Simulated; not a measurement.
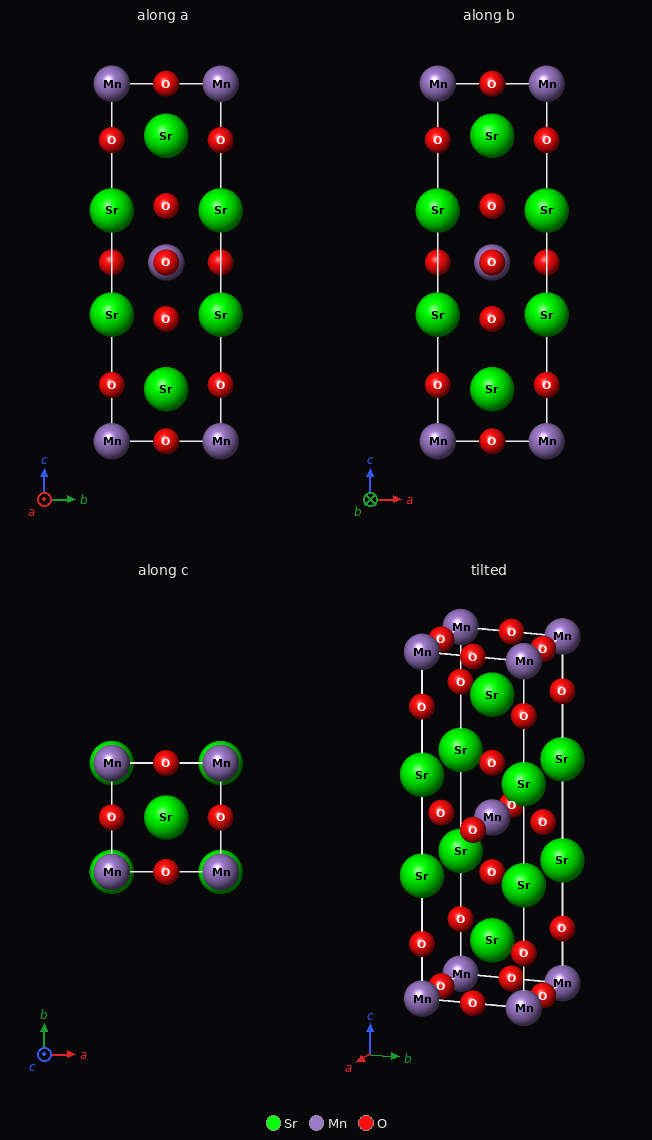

A spheres-only rendering, viewed along the a axis, along the b axis, along the c axis and slightly off an axis. The lines enclose the conventional unit cell; boundary atoms appear with their images.

Lattice parameters: a = 3.8909 Å, b = 3.8909 Å, c = 12.7744 Å, α = 90.000°, β = 90.000°, γ = 90.000°.

Question: Write down what is shown as a CIF in P1 with every atom of the cell, with free fractional coordinates to two decimals.

Answer:
```cif
data_structure
_symmetry_space_group_name_H-M 'P 1'
_symmetry_Int_Tables_number 1
_cell_length_a 3.8909
_cell_length_b 3.8909
_cell_length_c 12.7744
_cell_angle_alpha 90.000
_cell_angle_beta 90.000
_cell_angle_gamma 90.000
_cell_volume 193.40
loop_
_atom_site_label
_atom_site_type_symbol
_atom_site_fract_x
_atom_site_fract_y
_atom_site_fract_z
_atom_site_occupancy
Sr1 Sr 0.50 0.50 0.85 1
Sr2 Sr 0.00 0.00 0.65 1
Mn1 Mn 0.00 0.00 0.00 1
O1 O 0.00 0.50 0.00 1
O2 O 0.50 0.00 0.00 1
O3 O 0.50 0.50 0.66 1
O4 O 0.00 0.00 0.84 1
Sr3 Sr 0.00 0.00 0.35 1
Sr4 Sr 0.50 0.50 0.15 1
Mn2 Mn 0.50 0.50 0.50 1
O5 O 0.50 0.00 0.50 1
O6 O 0.00 0.50 0.50 1
O7 O 0.00 0.00 0.16 1
O8 O 0.50 0.50 0.34 1
```

Note that this is a generated cell, made by putting these elements into a known structure type (the compound may or may not exist in this form), and that it hasn't been relaxed. It was the input of a calculation with the program.

At this level of theory the cell isn't at rest (stretched, at -7 GPa and force components up to 0.6 eV/Å), so its distances can differ from those at equilibrium, the more so the softer the solid.

The run behind this (7 atoms in its input) needed 66 s of wall time on 4 threads (processor not recorded). The program was a development build.
